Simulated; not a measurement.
System: Zr3N4.

Input file:

```
crystal:
  lattice:
    - [-3.37, 3.37, 3.37]
    - [3.37, -3.37, 3.37]
    - [3.37, 3.37, -3.37]
  atoms:
    - { symbol: Zr, position: [0.25, 0.625, 0.375] }
    - { symbol: Zr, position: [0.375, 0.25, 0.625] }
    - { symbol: Zr, position: [0.75, 0.875, 0.125] }
    - { symbol: Zr, position: [0.125, 0.75, 0.875] }
    - { symbol: Zr, position: [0.625, 0.375, 0.25] }
    - { symbol: Zr, position: [0.875, 0.125, 0.75] }
    - { symbol: "N", position: [0.1374207791, 0.1374207791, 0.1374207791] }
    - { symbol: "N", position: [0.8625792209, 0.5, 0.0] }
    - { symbol: "N", position: [0.5, 0.0, 0.3625792209] }
    - { symbol: "N", position: [0.0, 0.8625792209, 0.5] }
    - { symbol: "N", position: [0.3625792209, 0.5, 0.0] }
    - { symbol: "N", position: [0.6374207791, 0.6374207791, 0.6374207791] }
    - { symbol: "N", position: [0.0, 0.3625792209, 0.5] }
    - { symbol: "N", position: [0.5, 0.0, 0.8625792209] }
kpoints:
  mp_grid: { grid: [6, 6, 6] }
scf:
  occupations: { method: fermi_dirac, width: 0.02 }
hamiltonian:
  xc: pbe
  pseudopotentials: { kind: paw, frozen_core: stored }
output:
  forces: true
  stress: true
  populations: true
  efg:
    quadrupole_moments_barn: { Zr: -0.176, "N": 0.02044 }
    contact_densities: true
  write_density: true
  write_potential: true
  elf: true
  volumetric_format: npy
```

Command:

```sh
dft run input.yaml --threads 1 --pin off --max-ram 2560MiB --backend cpu --events-out ev --progress --plain --runs-dir out
```

Below, planes, directions and counts refer to the conventional cell (a = 6.74 Å, b = 6.74 Å, c = 6.74 Å, α = 90.00°, β = 90.00°, γ = 90.00°).

Space group I-43d; computed pressure about 4 GPa in this cell.

Computed with DFT, PBE, plane-wave PAW, default files, scalar-relativistic, frozen cores not responding.

Q: Predict the valence pseudo-density and electron localisation function between the atoms.

A: Zr–N (2.23 Å): the density is about 0.55 e/Å³ at the midpoint; the ELF peaks at about 0.80 in the valence shell of N, 0.7 Å from its nucleus, and drops to about 0.20 between the two atoms: no localised pair shows between them.

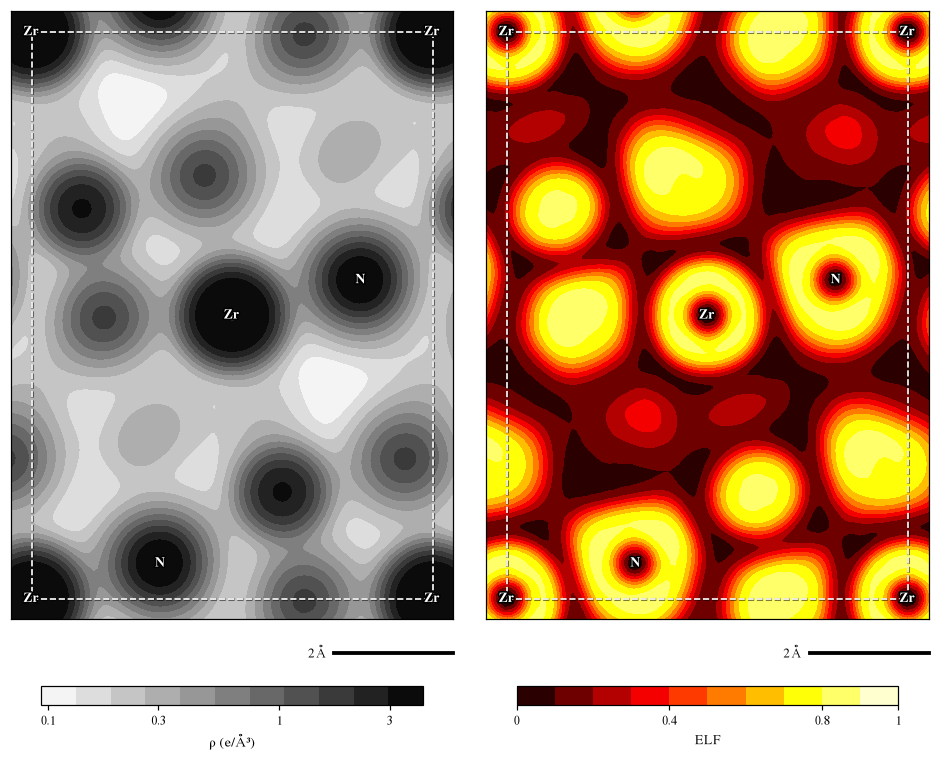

Computed valence pseudo-density and electron localisation function on the (101) plane of the conventional cell, in this order. Atoms just off the plane (Zr, 0.6 Å away and N, 0.6 Å away) can leave unmarked features too.

Core electrons are frozen (PAW), and the valence fields are smoothed inside the atomic spheres.

Time and hardware: the run behind this (14 atoms in its input) took 19 s on one thread (processor not recorded). The program was a development build.
